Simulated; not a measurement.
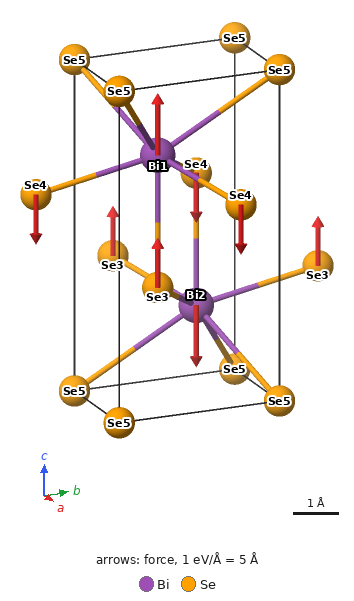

Starting geometry of a crystal of Bi2Se3 (built on the La2O3-164 type type) with the computed forces as red arrows. A ball-and-stick model of the cell of the calculation, seen slightly off an axis.

These are results of DFT, PBEsol, plane waves, PAW, not measurements. Set-up: plane-wave cutoff 420 eV; k-point mesh 6 × 6 × 4; occupations fermi dirac; smearing width 0.03 eV; no spin polarisation; cell and atoms relaxed; force threshold 0.01 eV/Å; at most 120 steps.

Is this structure relaxed? If not, where do the atoms go?

It isn't relaxed: the largest force vector, on Bi atoms, is 0.28 eV/Å. The final displacements follow the starting forces only in part (cosine between the two patterns 0.76). The largest moves relative to the cell, 0.52 Å, are those of Bi1 and Bi2. Bi1 goes along +c. By element the largest moves are Bi 0.52 Å, Se 0.02 Å. Cell: a = b 4.830 → 4.117 Å (−14.8 %), c 7.511 → 9.894 Å (+31.7 %). Volume −4.3 %. Some distances before and after: Bi1–Se3 3.002 → 4.493 Å, Bi1–Se5 3.346 → 3.053 Å, Bi1–Se4 2.904 → 2.849 Å. Near contacts open: Bi1–Se3 (3.00 → 4.49 Å), Bi2–Se4 (3.00 → 4.49 Å). Among the angles between lasting bonds that change: Bi1–Se4–Bi1 112.5° → 92.5°, Se4–Bi1–Se4 112.5° → 92.5°. The space group stays P-3m1 (No. 164). After 14 accepted moves (16 points after the start) the energy has fallen by 181 meV per atom. Largest force component: 0.28 eV/Å at the start, 0.0013 eV/Å at the end. Pressure: −3.25 GPa at the start and 0.01 GPa at the end. At 2 points the geometry stayed and the basis and grid were re-selected for the new cell (energy shift of 11.5 meV per atom at most each time).

The PBEsol relaxation behind this (5 atoms in its input) needed 65 s of wall time on 2 threads of Arm Neoverse V2, with a peak memory of 0.51 GiB. Command: `dft run input.yaml --threads 2 --pin off --max-ram 2211MiB --backend cpu --events-out ev --progress --plain --runs-dir out`. The host was shared, and the program was a development build.
